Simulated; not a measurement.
**Single-point calculation, with input and output: W**

System: W (Im-3m, 1 atom in the cell).
Method: DFT PBE, scalar-relativistic, plane waves, PAW, no spin polarisation.

It belongs to a series of runs on one base structure; here: bulk in the cell of the (1 1 0) plane. Figures and captions count atoms from 1; the log counts them from 0 in places.

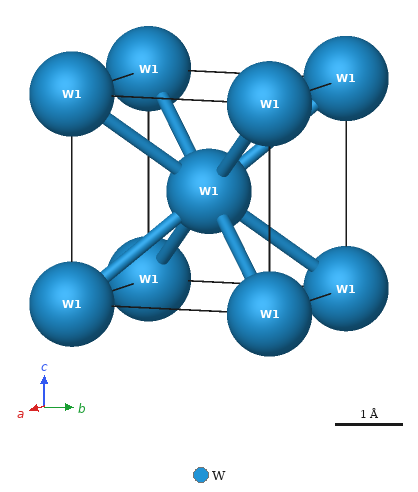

**Figure 1.** The input geometry (ball-and-stick view of the cell 2 times as large as that of the calculation, set on its symmetry axes, seen slightly off an axis; atoms are numbered from 1 in the order of the input).

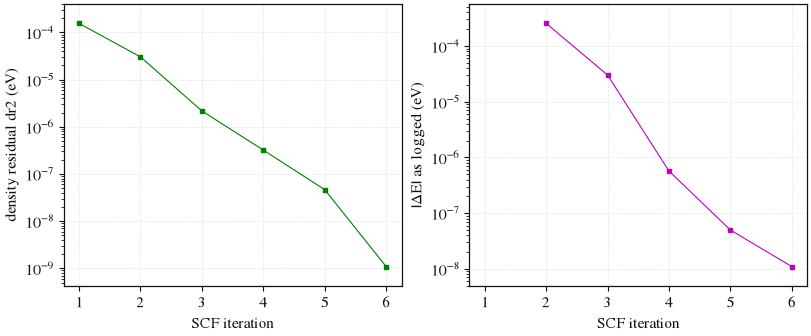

**Figure 2.** Convergence of the self-consistent field: density residual dr2 and size of the energy change against the SCF iteration. The residual falls at every step.

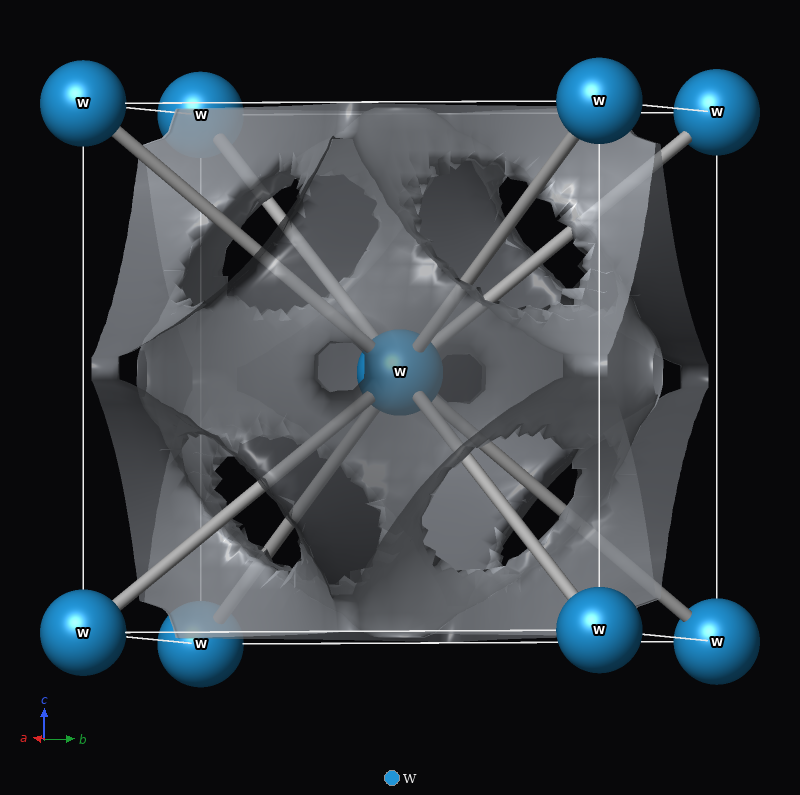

**Figure 3.** Isosurface of the electron localisation function at 0.4 (grey), seen at an oblique angle. Core shells and regions of very low density are left out. Sticks mark near contacts. The outline is the cell set on symmetry axes. The ELF exceeds this value in one network that runs through the whole crystal, counted in one cell of 2 atoms. Profiles from the grid: W–W (2.76 Å): the ELF is about 0.40 at the midpoint, which marks metallic bonding. The plotted fields are those of the smooth pseudo-waves, so they aren't physical inside the PAW spheres.

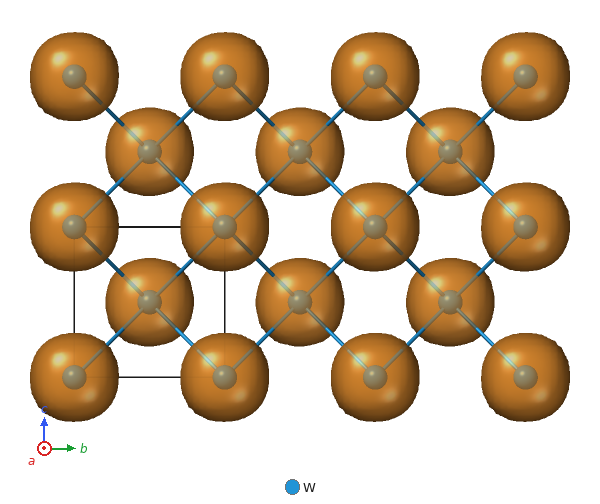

**Figure 4.** Isosurface of the valence charge density (pseudo) at 0.8 e/Å³ (orange), seen along the a axis. Sticks mark near contacts. The outline is the cell set on symmetry axes. At this value the density breaks into separate islands; it holds about 65 % of the electrons treated as valence (semicore included). It is pinched off along the W–W (2.76 Å) contacts. On the grid the lowest density along these lines, outside the cores, is 0.41 e/Å³ (W–W, 2.76 Å).

The input that produced these results follows, with the program's output.

### Input file
```yaml
crystal:
  lattice:
    - [2.7570339078, 0.0, 0.0]
    - [-0.9190113026, 2.5993564963, 0.0]
    - [0.9190113026, 1.2996782481, 2.2511087592]
  atoms:
    - { symbol: W, position: [0.0, 0.0, 0.0] }
basis:
  ecutwfc: 420
kpoints:
  mp_grid: { grid: [13, 13, 15] }
hamiltonian:
  xc: pbe
scf:
  occupations: { method: gaussian, width: 0.1 }
output:
  forces: true
  stress: true
  eigenvalues: true
  write_density: true
  write_potential: true
  elf: true
  volumetric_format: npy
```

Command:
```bash
dft run input.yaml --threads 2 --pin off --max-ram 5632MiB --backend cpu --events-out ev --progress --plain --runs-dir out
```

### Log
```
Warning: crystal.symmetry: narrowed to the stabiliser of the k-point mesh — unitary ops 48 → 4; excluded 44 operations that carry a point of the 13×13×15 mesh (shift [0, 0, 0]) off the mesh (the run samples exactly the mesh kpoints.mp_grid names, as under crystal.symmetry.detect: false, and its converged state has the mesh's symmetry, not the crystal's; ε∞, the Born charges and the force constants of a linear response (`dielectric:` by the response, `phonons.method: dfpt`) are averaged over those of the crystal's operations that the state keeps within a tolerance, where `mesh_tensors`, `unaveraged_element` or `gamma_mean_max_change_ev_ang2` stands beside them; a row that `dielectric.field_direction` solves alone is averaged likewise, with nothing beside; a Γ-centred mesh of equal divisions is mapped onto itself by every operation and keeps the whole group, as does a half-shifted one under kpoints.further_shifts: images)
Engine: dft, aarch64-unknown-linux-gnu
Pseudopotentials: kind: paw
Pseudopotential: W, paw, valence charge 14, recommended cutoff 420 eV (normal), W.paw
Functional definition: PBE
  parameter kappa = 0.804
  parameter beta = 0.06672455060314922
  exchange = pbe_x(kappa = kappa, mu = beta*pi^2/3)
  correlation = pbe_c(beta = beta)
Crystal: 1 atoms, lattice volume = 16.133 Å³
Basis set: ecut = 420 eV, 321 PW (Γ), exchange–correlation on 40×40×40 points (8 copies of the dense FFT grid, shifted against one another)
Bands: 11, of which v1, the nominal top of the filled ones, is band 7 counted from 1 (6 counted from 0)
Symmetry: 4 space group operations
k-points: 686 of 2535
Non-local potential: W, projectors of the file, l = 0: 3, l = 1: 2, l = 2: 2, l = 3: 1
PAW form: soft (Blöchl's): semilocal exchange-correlation on the pseudo side does not see the compensation charge
PAW one-centre angular grid: W, 590 points (default); XC on 64 Gauss nodes
Initial density: superposition of atomic densities (neutral atoms: chi_scale 0, normalization atom), corrected by the library's trained network
Initial wavefunctions: pseudopotential atomic-orbital guess
Functional: x = pbe(κ = 0.804, μ = 0.2195149727645171), c = pbe(β = 0.06672455060314922)
SCF iter   1: F=—  HF=-10384.831477 eV  |F-HF|=—  |Δ(HF+E_count)|=         —  Δρ=1.59e-3  dr2=1.56e-4  ethr=1.77e-3  ⟨swp⟩=5.0  Hψ=39544  notcnv=0
preconditioner: auto → none  [metal: Δε(μ)=0.027 eV  Ē_g=8.894 eV  σ=0.100 eV  W_gap=0.15  n_scr=0 (ndim 8)  ℏωp=22.6 eV  f_vac=0.000  D(μ)=0.28/eV (n_scr^D=0)]
SCF iter   2: F=—  HF=-10384.831222 eV  |F-HF|=—  |Δ(HF+E_count)|=   2.55e-4  Δρ=7.90e-4  dr2=3.04e-5  ethr=1.11e-6  ⟨swp⟩=2.4  Hψ=17204  notcnv=0
SCF iter   3: F=—  HF=-10384.831252 eV  |F-HF|=—  |Δ(HF+E_count)|=   3.01e-5  Δρ=1.41e-4  dr2=2.17e-6  ethr=2.17e-7  ⟨swp⟩=2.0  Hψ=11495  notcnv=0
SCF iter   4: F=—  HF=-10384.831252 eV  |F-HF|=—  |Δ(HF+E_count)|=   5.70e-7  Δρ=5.26e-5  dr2=3.21e-7  ethr=1.55e-8  ⟨swp⟩=2.0  Hψ=11946  notcnv=0
iter 5 did not close the SCF: its close was put off for the readings that it lacked (scf_convergence_deferred on its scf_iter line)
SCF iter   5: F=-10384.831252 eV  HF=-10384.831252 eV  |F-HF|=2.64e-8  |Δ(HF+E_count)|=   4.97e-8  Δρ=2.04e-5  dr2=4.65e-8  ethr=2.29e-9  ⟨swp⟩=2.4  Hψ=11318  notcnv=0
SCF iter   6: F=-10384.831252 eV  HF=-10384.831252 eV  |F-HF|=5.06e-10  |Δ(HF+E_count)|=   1.10e-8  Δρ=3.18e-6  dr2=1.09e-9  ethr=3.32e-10  ⟨swp⟩=5.7  Hψ=40099  notcnv=0
SCF 1 converged in 6 iterations: F = -10384.831252 eV  dr2 = 1.09e-9
  greatest PAW one-centre occupation: 1.000 electrons in one spin orbital (limit 2), on the W atom at site 0 (counted from 0), in its partial waves of l = 0
SCF converged after 6 iterations
Free energy (F): -10384.831252 eV
Harris-Foulkes:  -10384.831252 eV  (|F-HF|=5.06e-10)
Internal energy: -10384.829838 eV  (E = F + TS)
E sigma→0 (E₀):  -10384.830545 eV
Entropy (-TS):   -0.001414 eV (-1.414 meV/atom)
Fermi energy:    22.160091 eV
--- Per-component energies (eV) ---
  E_band       = -87.424920
  E_kinetic    = 449.495919
  E_local      = -610.763452  (includes V_loc(G=0)·N_el)
  E_nonlocal   = 0.274593
  E_hartree    = 218.538982
  E_xc         = -266.831883
  E_vxc        = -238.645954  (∫ρ·V_xc dr)
  E_paw        = -8562.388128  (= ΣΔE_a)
  E_vpaw       = -124.863047  (= ΣTr[D̂ρ^β])
  E_aug_tail   = -0.000063  (compensation charges beyond the density's cutoff)
  E_ewald      = -1613.155805
  E_smearing   = -0.001414  (= −TS)
  E_closure    = -0.000000  (closes the sum)
  Σ components = -10384.831252   (vs F -10384.831252, Δ=0.00e0)
--- Forces (eV/Å), atoms counted from 1 ---
  atom   1  W      0.00000000     0.00000000    -0.00000000
  max |Σ_I F_I| component: 6.16e-33 eV/Å
--- Stress (GPa, compression-positive) ---
       -0.741665       0.399199       0.190224
        0.399199      -0.459388       0.269018
        0.190224       0.269018       0.678698
  P = ⅓ Tr σ = -0.1741 GPa (-1.741 kbar)
--- Band table (eV; the first three rows and the last of 686) ---
  k-point 0: bands = ["-51.9502", "-15.5779", "-15.5760", "-15.5734", "12.6442", "20.9661", "20.9684", "20.9705", "24.3873", "24.3876", "36.6458"]
  k-point 1: bands = ["-51.9448", "-15.6303", "-15.5938", "-15.5782", "12.8548", "20.8394", "20.9396", "21.1743", "24.1885", "24.3902", "36.8214"]
  k-point 2: bands = ["-51.9297", "-15.7887", "-15.6438", "-15.5789", "13.4530", "20.5007", "20.8030", "21.7757", "23.8237", "24.4114", "37.2117"]
  k-point 685: bands = ["-51.7346", "-16.4317", "-16.4206", "-16.4203", "16.5431", "16.5769", "26.6414", "26.6442", "27.0930", "29.8564", "30.9784"]
```

### Summary

| quantity | value |
| --- | --- |
| outcome | converged |
| space group (tolerance 0.01 Å) | Im-3m (229) |
| electrons treated | 14 |
| free energy | −10384.8313 eV |
| Fermi energy | 22.160 eV |
| gap on the k-point mesh | none (metallic) |
| pressure | −0.17 GPa |
| largest force (length of the vector) | under 0.001 eV/Å |
| hardware | 2 threads of Arm Neoverse V1, 24 GiB of memory available, shared host |
| wall time | 5.4 s (CPU time 10 s) |
| peak memory | 0.4 GiB |

### Notes

The program warns: the k-point mesh lowers the symmetry that the run can use. Spin–orbit coupling is left out, which matters for W.
